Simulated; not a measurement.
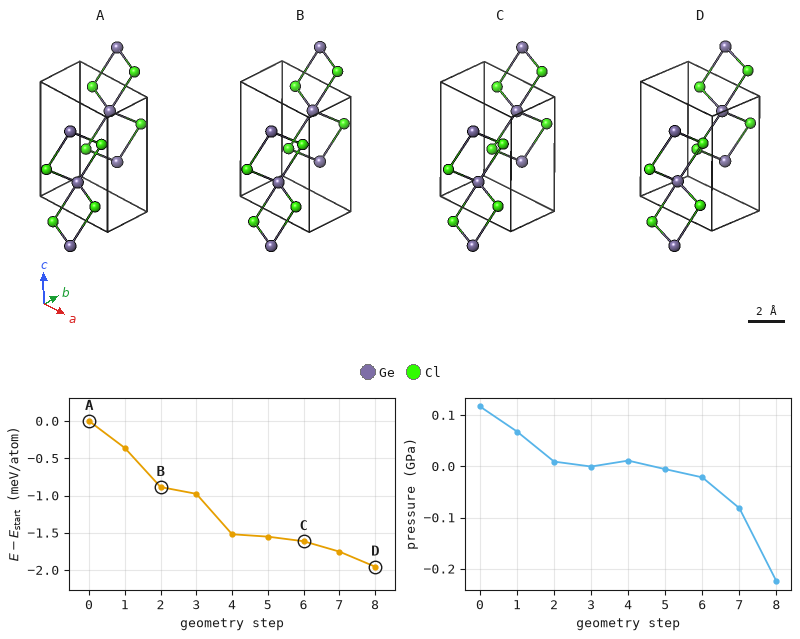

Frames of a relaxation of crystalline GeCl$_{2}$ (a generated structure, set up in P-1), marked on the history of the run. Style: ball-and-stick. Shown: the cell of the calculation, slightly off an axis.

These are results of an electronic-structure code, DFT PBE, scalar-relativistic, plane waves, PAW, not measurements. Settings: plane-wave cutoff 420 eV; k-point mesh 6 × 4 × 4; occupations gaussian; smearing width 0.02 eV; no spin polarisation; cell and atoms relaxed; force threshold 0.01 eV/Å; at most 80 steps.

> What happens along the run?

The run was cut off at its time limit before it had confirmed the relaxation, so the last structure need not be the relaxed one. The largest moves relative to the cell, 0.29 Å, are those of Cl atoms. By element the largest moves are Cl 0.29 Å, Ge 0.18 Å. The drawn cell changes as follows: a 6.006 → 5.974 Å (−0.5 %), b 6.031 → 6.151 Å (+2.0 %), c 6.658 → 6.668 Å (+0.1 %), β 100.9° → 100.6°, γ 117.3° → 110.0°; the volume changes by +7.9 %. Some distances before and after: Cl–Ge 2.723 → 2.765 Å, Cl–Ge 2.736 → 2.715 Å, Cl–Ge 2.351 → 2.362 Å. The space group stays P-1 (No. 2). After 8 geometry steps the energy has fallen by 2.0 meV per atom. Largest force component: 0.0051 eV/Å at the start, 0.052 eV/Å at the end. Pressure: 0.12 GPa at the start and −0.22 GPa at the end. From step 0 to 2: Cl atoms move most (0.04 Å), volume +4.5 %, energy −0.9 meV per atom. From step 2 to 6: Cl atoms move most (0.12 Å), volume +1.8 %, energy −0.7 meV per atom. From step 6 to 8: Cl atoms move most (0.15 Å), volume +1.5 %, energy −0.3 meV per atom.

```csv
step,"E − E(0), meV/atom","largest force component, eV/Å","pressure, GPa","volume, Å³/atom"
0,0.00,0.0051,0.12,34.885
1,-0.36,0.0060,0.07,35.271
2,-0.89,0.0158,0.01,36.439
3,-0.98,0.0163,0.00,36.896
4,-1.52,0.0072,0.01,36.653
5,-1.55,0.0068,-0.01,36.868
6,-1.61,0.0070,-0.02,37.085
7,-1.75,0.0233,-0.08,37.427
8,-1.95,0.0519,-0.22,37.642
```

The PBE cell relaxation behind this (6 atoms in its input) was stopped at its time limit after 3.8 min of wall time on one thread of Arm Neoverse V1, with a peak memory of 0.58 GiB. The command was `dft run input.yaml --threads 1 --pin off --max-ram 2048MiB --backend cpu --events-out ev --progress --plain --runs-dir out`. The host was shared, so the time is rough. The program was a development build.
